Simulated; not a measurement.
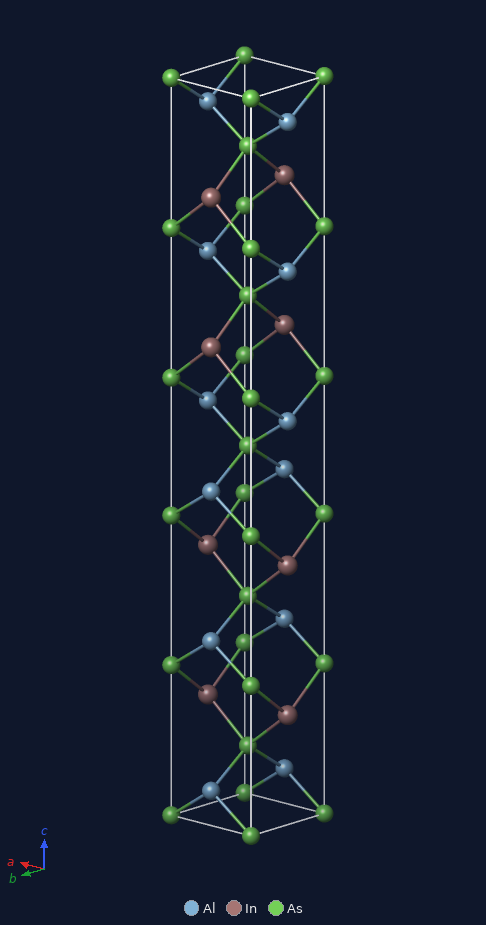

We look at a ball-and-stick model of the crystal from a general direction. The parallelepiped is the conventional unit cell.

Al3In2As5, space group I-4m2 (No. 119), a = 4.17 Å, b = 4.17 Å, c = 29.58 Å, α = 90.00°, β = 90.00°, γ = 90.00°.

Results below were computed with an electronic-structure code, DFT PBE, scalar-relativistic, plane waves, PAW; the settings were E_cut = 420 eV, k-points about 0.21 Å⁻¹ apart, Gaussian smearing of 0.02 eV, no spin polarisation.

Classify it as metallic or gapped, with the value.

Answer. A semiconductor at this level, with a gap of 0.68 eV, direct.

Which way would the volume go on relaxing?

Answer. The computed pressure is 0.0 GPa, close to zero.

The cell started as a structure type filled with these elements by a generator (whether the compound takes this form wasn't checked). Earlier steps of the study, as a rule a relaxation of our own, may have changed the cell and positions, so they can lie some per cent off the listed ones. It went into a calculation with the program.

Run time: the PBE single point behind this (10 atoms in its input) took 2.5 min of wall time on 4 threads of Intel Xeon 6975P-C (Granite Rapids), with a peak memory of 3.5 GiB. The host was shared, so the time is rough. The program was a development build.
